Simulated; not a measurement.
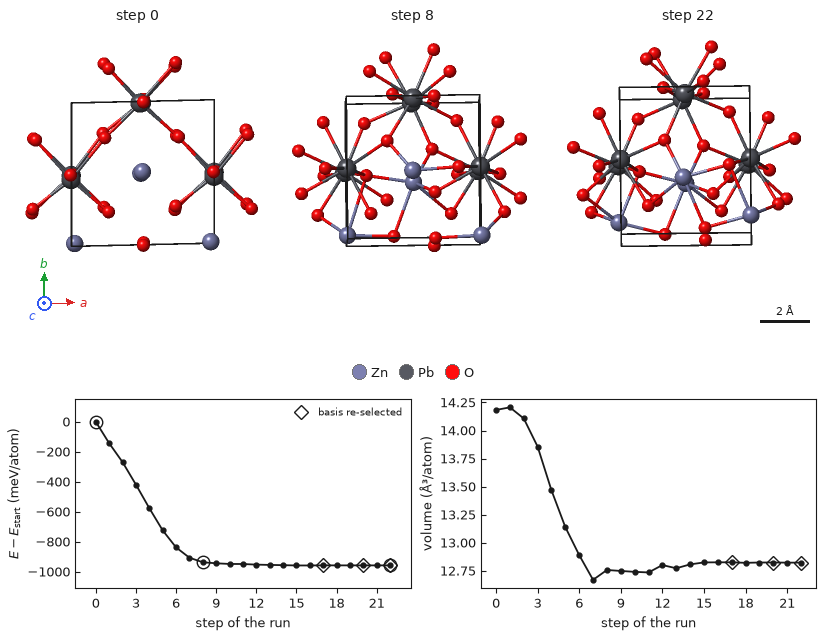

Frames of a relaxation of crystalline ZnPbO₃ (built on the cubic perovskite type), marked on the history of the run. Style: ball-and-stick. Shown: the cell of the calculation, along the c axis.

Case: shaken.

All numbers below come from DFT, PBEsol, plane waves, PAW. Settings: plane-wave cutoff 420 eV; k-point mesh 4 × 4 × 2; occupations fermi dirac; smearing width 0.05 eV; no spin polarisation; cell and atoms relaxed; force threshold 0.01 eV/Å; at most 120 steps.

> Describe the path.

The largest moves relative to the cell, 0.97 Å, are those of O atoms. By element the largest moves are O 0.97 Å, Zn 0.79 Å, Pb 0.42 Å. Cell: a 5.859 → 5.331 Å (−9.0 %), b 5.877 → 6.023 Å (+2.5 %), c 8.240 → 8.047 Å (−2.3 %), α 90.0° → 83.0°, γ 88.7° → 90.0°. Volume −9.6 %. Some distances before and after: O–Zn 3.037 → 1.977 Å, O–Zn 2.923 → 1.964 Å, O–Zn 2.894 → 1.977 Å, O–Zn 2.834 → 1.964 Å. New near contacts form: O–Zn (2.77 → 1.96 Å), O–Zn (2.77 → 1.97 Å), O–Zn (2.79 → 1.96 Å), O–Zn (2.79 → 1.97 Å). Among the angles between lasting bonds that change: Pb–O–Pb 178.6° → 126.0°, Pb–O–Pb 172.4° → 126.0°, Pb–O–Pb 169.2° → 126.0°. The space group (tolerance 0.01 Å) goes from P1 (No. 1) to P2_1/c (No. 14). After 19 accepted moves (22 points after the start) the energy has fallen by 958 meV per atom. The largest force component goes from 4.8 to 0.0029 eV/Å. Pressure: 3.92 GPa at the start and 0.00 GPa at the end. At 3 points the geometry stayed and the basis and grid were re-selected for the new cell (energy shift of 0.8 meV per atom at most each time). Cost: 5.5 min on 1 × NVIDIA H100 80GB HBM3 with 2 threads of AMD EPYC 7R13 Processor (Zen 3), with other jobs on the host, peak memory 1.1 GiB. Energy changes below include the shifts from bases selected anew. From step 0 to 8: O atoms move most (0.91 Å), volume −10.1 %, energy −937 meV per atom. From step 8 to 22: a Zn atom moves most (0.70 Å), volume +0.5 %, energy −20.8 meV per atom.

```csv
step,"E − E(0), meV/atom","largest force component, eV/Å","pressure, GPa","volume, Å³/atom",note
0,0.00,4.8353,3.92,14.183,
1,-143.12,1.6912,0.42,14.206,
2,-269.04,1.9639,-0.53,14.107,
3,-418.96,2.4735,-0.61,13.856,
4,-575.76,2.8328,0.78,13.467,
5,-723.97,1.7262,0.80,13.139,
6,-837.49,1.1807,0.28,12.890,
7,-906.50,1.2527,1.56,12.669,
8,-936.97,0.3814,0.21,12.757,
9,-943.80,0.1814,0.01,12.749,
10,-948.22,0.1746,0.04,12.741,
11,-948.54,0.3521,0.25,12.735,
12,-952.68,0.0844,-0.10,12.801,
13,-954.65,0.2073,0.34,12.773,
14,-956.28,0.3016,0.13,12.807,
15,-958.30,0.0227,0.00,12.825,
16,-958.33,0.0054,-0.01,12.826,
17,-957.50,0.0062,-0.14,12.826,"same geometry, new basis"
18,-957.75,0.0142,-0.03,12.821,
19,-957.75,0.0033,-0.02,12.824,
20,-957.77,0.0035,-0.02,12.824,"same geometry, new basis"
21,-957.78,0.0029,0.00,12.823,
22,-957.78,0.0029,0.00,12.823,"same geometry, new basis"
```
